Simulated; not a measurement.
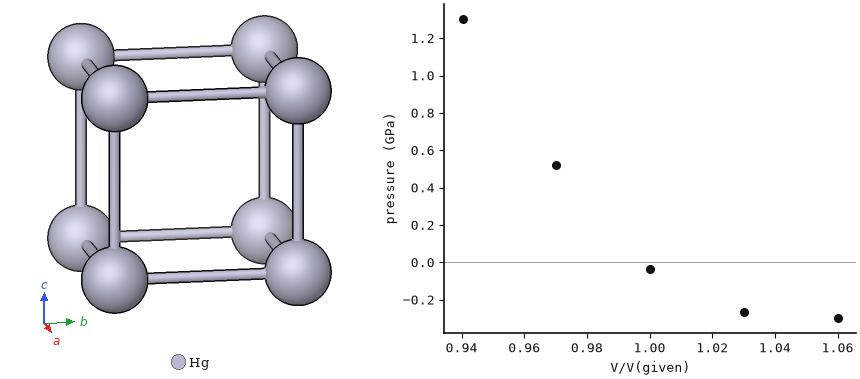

The figure shows the pressure against V/V(given) for Hg, space group Pm-3m (No. 221). The conventional cell is drawn beside the plot.

Cell as given: a = 3.094 Å, b = 3.094 Å, c = 3.094 Å, α = 90.00°, β = 90.00°, γ = 90.00°; 1 atom.

Method: periodic Kohn-Sham DFT of a crystal at fixed atoms, scaled to the stated factor times the given cell; pressure positive in compression. Level: PBE, no spin-orbit coupling.

method frozen-core PAW; relativity scalar; k mesh 12×12×12; occupations Fermi–Dirac; smearing width 0.05 eV; wave cutoff 420 eV; PAW set soft_2.

V(given) is 29.61 Å³/atom.

What does the pressure do across the range?

It falls from 1.305 GPa at V/V(given) 0.941 to −0.298 GPa at 1.060, and changes sign near 0.998.

What does the calculation give for the volume at zero pressure from a fit of the pressures?

29.6 Å³/atom.

What does the calculation give for the bulk modulus from that fit?

13.3 GPa.

Note: no spin-orbit coupling on heavy atoms.

Time and hardware: 5 timed runs behind this took 2.4 to 5.6 s of wall time each (median 2.9 s), on one thread of Intel Xeon Platinum 8488C (Sapphire Rapids). The hosts were shared, and the program was a development build.
